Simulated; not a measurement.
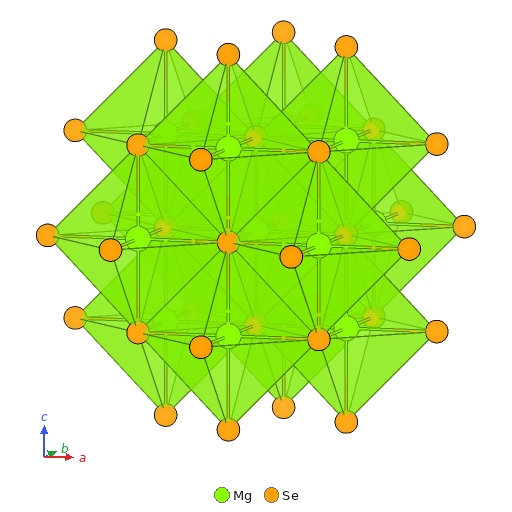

System: MgSe, space group Fm-3m (No. 225) (cell built by us, not taken from a database). The picture shows the conventional cell.

The given structure:
```cif
data_structure
_symmetry_space_group_name_H-M 'P 1'
_symmetry_Int_Tables_number 1
_cell_length_a 3.8957
_cell_length_b 3.8957
_cell_length_c 3.8957
_cell_angle_alpha 119.999
_cell_angle_beta 119.999
_cell_angle_gamma 90.002
_cell_volume 41.81
loop_
_atom_site_label
_atom_site_type_symbol
_atom_site_fract_x
_atom_site_fract_y
_atom_site_fract_z
_atom_site_occupancy
Mg1 Mg 0.50000 0.50000 0.00000 1
Se1 Se 0.00000 0.00000 0.00000 1
```

Computed with an electronic-structure code: third-order Birch-Murnaghan fit to density functional energies at scaled volumes of the given relaxed cell, shape and atoms relaxed at each volume (as far as symmetry leaves them free); energies count from the fitted minimum; plane waves with PAW datasets, Γ-centred k mesh. Level: PBE, no spin polarisation.

wave cutoff 420 eV; k mesh 10×10×10; occupations Gaussian; smearing width 0.02 eV.

What does the calculation give for the energy above the minimum, pressure and gap on the k mesh against volume? The volume takes the values 18.394, 19.022, 19.649, 20.276, 20.903, 21.530, 22.157, 22.993 Å³/atom.

A third-order Birch–Murnaghan fit gives V0 = 20.89 Å³/atom, B0 = 60.6 GPa and B′ = 4.1. The energy above the minimum is 70.1 meV/atom at volume 18.394 Å³/atom and 34.0 meV/atom at 22.993 Å³/atom; the lowest computed point is at volume 20.903 Å³/atom (0.0 meV/atom), and no other minimum shows. The pressure falls from 10.03 GPa at volume 18.394 Å³/atom to −4.77 GPa at 22.993 Å³/atom, and changes sign near 20.89 Å³/atom. The gap on the k mesh stays open and runs from 1.982 eV at volume 18.394 Å³/atom to 1.607 eV at 22.993 Å³/atom.

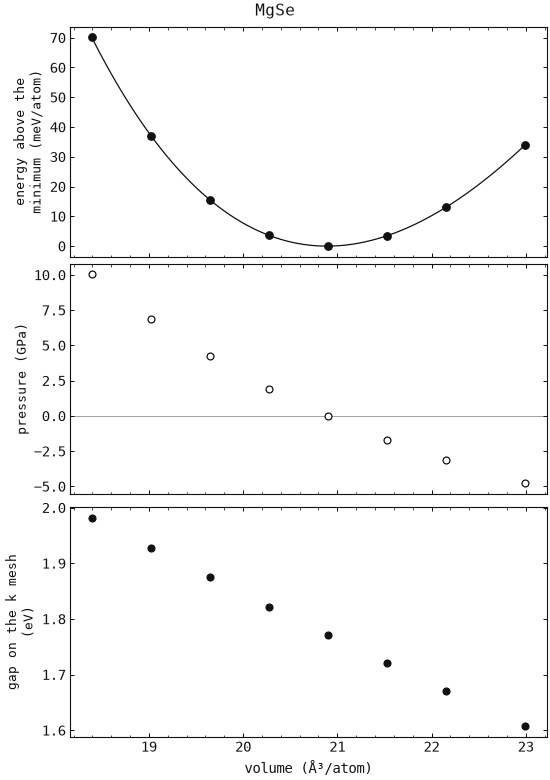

Wall time of the runs with 2 atoms in the input, where recorded: PBE fixed-volume relaxation (7 runs), 8.3 to 11 s each; PBE cell relaxation, 17 s. They ran on one thread of Arm Neoverse V1. Launch command: `dft run input.yaml --threads 1 --pin off --max-ram 2560MiB --backend cpu --events-out ev --progress --plain --runs-dir out`. Each time covers all that its run computed. The hosts were shared, and the program was a development build.
